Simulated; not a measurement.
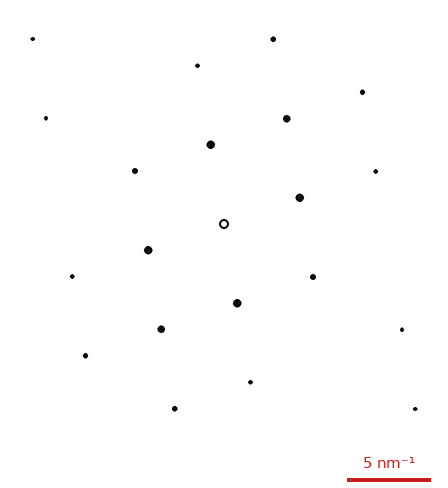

Computed electron diffraction pattern, 300 kV, single scattering only, B = 0.3 Å².

Phase: Ir, space group P6_3/mmc (No. 194), a = 2.71 Å, c = 4.39 Å (hexagonal axes). Structure: the end point of a relaxation with DFT, LDA (PW92), plane waves (420 eV) with PAW, scalar-relativistic; the starting structure was generated, so it need not be a known form of this composition.

Q: Determine the zone axis from the geometry of the pattern.

A: The spots form a centred rectangular net with both shortest vectors at d = 2.07 Å, 80.4° apart. They index as 0 1 -1 and -1 1 1, so the zone axis is [211] (or an equivalent direction of <211>).

Q: Which reflections of this zone are missing, and why?

A: A glide plane extinguishes reflections such as 1 1 -3, 2 -1 -3. In a thicker crystal double diffraction can put intensity into those places emptied by glide planes or screw axes that lie on the net of the visible spots, but never into those emptied by centring.

Cost: the run behind this (2 atoms in its input) took 4.3 s of wall time on 2 threads of Intel Xeon 6975P-C (Granite Rapids). The host was shared with other jobs. The program was a development build.
